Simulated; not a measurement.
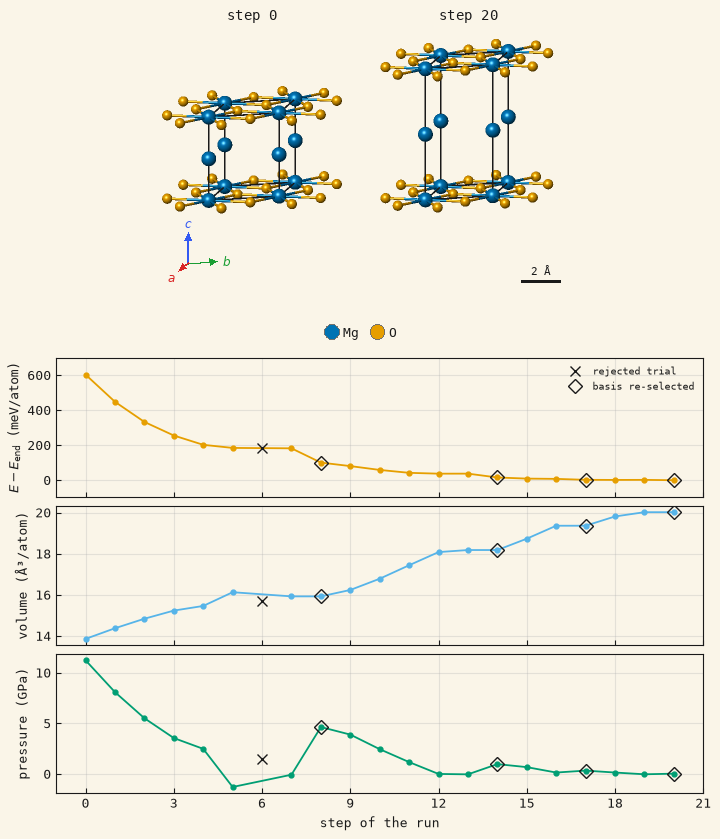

First and last geometry of a relaxation of solid MgO (a generated structure, set up in P6/mmm) (coarse preliminary run), with the history of the run. Style: ball-and-stick. Shown: the cell of the calculation, from a free direction.

Level of theory: DFT PBE, scalar-relativistic, plane waves, PAW. Set-up: plane-wave cutoff 420 eV; k-point mesh 6 × 6 × 4; occupations gaussian; smearing width 0.1 eV; collinear spin; cell and atoms relaxed; force threshold 0.04 eV/Å; at most 70 steps.

### What do the curves and the structures tell?

It converged. After 15 accepted moves (20 points after the start) the energy has fallen by 603 meV per atom. All forces vanish by symmetry, so only the cell relaxes. Pressure: 11.23 GPa at the start and 0.04 GPa at the end. The line search rejected the trial step at point 6 of the run, counted from 0. At 4 points the geometry stayed and the basis and grid were re-selected for the new cell (energy shift of 81.5 meV per atom at most each time). The atoms keep their places relative to the cell (all moves are under 0.005 Å). The drawn cell changes as follows: a = b 3.816 → 3.658 Å (−4.2 %), c 4.395 → 6.912 Å (+57.3 %); the volume changes by +44.4 %. Some distances before and after: Mg–Mg 2.198 → 3.456 Å, Mg–O 2.203 → 2.112 Å. The space group stays P6/mmm (No. 191). The program noted that the starting moments weren't kept.

| step | E − E(0), meV/atom | pressure, GPa | volume, Å³/atom | note |
| --- | --- | --- | --- | --- |
| 0 | 0.00 | 11.23 | 13.861 |  |
| 1 | -155.22 | 8.09 | 14.379 |  |
| 2 | -270.17 | 5.51 | 14.841 |  |
| 3 | -347.74 | 3.55 | 15.236 |  |
| 4 | -400.85 | 2.49 | 15.462 |  |
| 5 | -418.53 | -1.28 | 16.130 |  |
| 6 | -419.25 | 1.50 | 15.689 | rejected |
| 7 | -420.91 | -0.07 | 15.927 |  |
| 8 | -502.40 | 4.64 | 15.927 | same geometry, new basis |
| 9 | -522.39 | 3.89 | 16.239 |  |
| 10 | -544.33 | 2.45 | 16.786 |  |
| 11 | -560.87 | 1.18 | 17.440 |  |
| 12 | -565.70 | 0.01 | 18.080 |  |
| 13 | -565.52 | -0.03 | 18.181 |  |
| 14 | -587.47 | 0.98 | 18.181 | same geometry, new basis |
| 15 | -593.87 | 0.68 | 18.731 |  |
| 16 | -595.42 | 0.15 | 19.362 |  |
| 17 | -600.87 | 0.34 | 19.362 | same geometry, new basis |
| 18 | -601.47 | 0.15 | 19.813 |  |
| 19 | -601.08 | -0.03 | 20.020 |  |
| 20 | -603.09 | 0.04 | 20.020 | same geometry, new basis |

Time and hardware: the PBE cell relaxation behind this (4 atoms in its input) took 69 s of wall time on one thread of Arm Neoverse V2, with a peak memory of 0.34 GiB. Launch command: `dft run input.yaml --threads 1 --pin off --max-ram 2560MiB --backend cpu --events-out ev --progress --plain --runs-dir out`. The host was shared, so the time is rough. The program was a development build.
